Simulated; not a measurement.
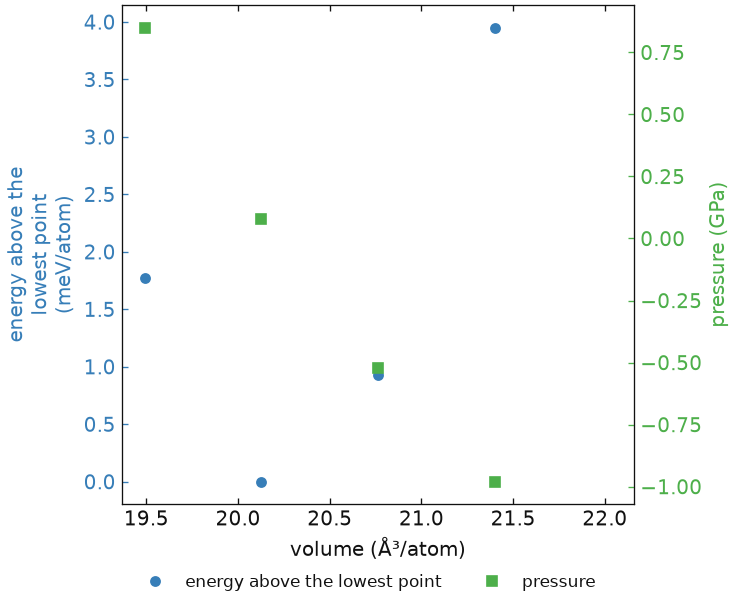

Plotted: energy above the lowest point and pressure against volume for CsO₂, space group Fm-3m (No. 225) (one of a set of cubic test structures, which need not be the stable phase).

How it was computed, with a development build: equation of state of a cubic crystal from periodic Kohn-Sham density functional theory without spin, third-order Birch-Murnaghan fit to the free energies; pressure corrected for the finite basis. Level: r2SCAN.

- structure type: fluorite
- atoms in cell: 3
- space group number: 225
- lattice centring: face-centred primitive
- k mesh: 9×9×9
- occupation method: Fermi–Dirac
- occupation width: 0.1 eV
- wave cutoff: 700 eV
- datasets: hard PAW
- density tolerance: 1e−09 eV
- bands: 20
- density cutoff ratio: 4
- search for lower states: default
- xc grid level: 2

The point at volume 22.03 Å³/atom is left out of the plot. What does the calculation give there?

| volume (Å³/atom) | energy above the lowest point (meV/atom) | pressure (GPa) |
| --- | --- | --- |
| 22.03 | 8.57 | −1.329 |

Caveats: cubic model structure, not the ambient form; modest k-mesh, values are not fully converged in k; no spin polarisation, a magnetic state may lie lower; pseudopotentials made with PBE, not this functional.
